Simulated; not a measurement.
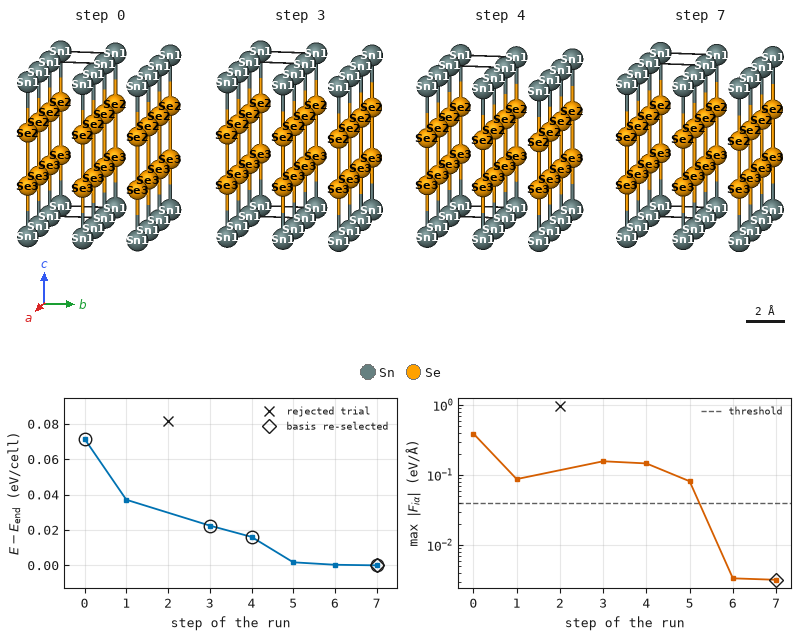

Frames of a relaxation of a crystal of SnSe$_{2}$ (a generated structure, set up in P4/mmm) (coarse preliminary run), marked on the history of the run. A ball-and-stick model of the cell of the calculation, repeated 3 × 2 × 1 with one cell outlined, seen slightly off an axis.

These are results of DFT PBE, scalar-relativistic, plane waves, PAW, not measurements. Set-up: plane-wave cutoff 420 eV; k-point mesh 6 × 6 × 2; occupations gaussian; smearing width 0.1 eV; no spin polarisation; cell and atoms relaxed; force threshold 0.04 eV/Å; at most 70 steps.

Question: Describe the path.

Answer: The largest moves relative to the cell, 0.13 Å, are those of Se2 and Se3. Se3 goes along +c. Sn stays in place. The drawn cell changes as follows: a = b 2.974 → 3.044 Å (+2.4 %), c 8.352 → 8.273 Å (−0.9 %); the volume changes by +3.8 %. Some distances before and after: Se2–Se3 2.880 → 2.592 Å, Sn1–Se2 2.736 → 2.841 Å. The space group stays P4/mmm (No. 123). After 5 accepted moves (7 points after the start) the energy has fallen by 71.5 meV per cell of the calculation. The largest force component goes from 0.39 to 0.0032 eV/Å. Pressure: 1.82 GPa at the start and 0.11 GPa at the end. The line search rejected the trial step at point 2 of the run, counted from 0. At 1 point the geometry stayed and the basis and grid were re-selected for the new cell (energy shift of 0.3 meV per cell of the calculation at most each time). Cost: 20 s on 1 thread of Intel(R) Xeon(R) Platinum 8488C (Sapphire Rapids), with other jobs on the host, peak memory 0.44 GiB. From step 0 to 3: Se atoms move most (0.08 Å), volume +3.2 %, energy −49.0 meV per cell of the calculation. From step 3 to 4: Se atoms move most (0.05 Å), volume −1.8 %, energy −6.4 meV per cell of the calculation. From step 4 to 7: volume +2.5 %, energy −16.1 meV per cell of the calculation.

```csv
step,"E − E(0), meV/atom","largest force component, eV/Å","pressure, GPa","volume, Å³/atom",note
0,0.00,0.3910,1.82,24.616,
1,-11.47,0.0876,-1.21,25.780,
2,3.41,0.9552,2.57,25.007,rejected
3,-16.35,0.1574,-0.33,25.401,
4,-18.48,0.1466,1.67,24.934,
5,-23.27,0.0816,0.17,25.440,
6,-23.74,0.0034,0.11,25.553,
7,-23.85,0.0032,0.11,25.553,"same geometry, new basis"
```

Limits of the set-up: the k-point mesh is coarse for a cell with partly filled bands.
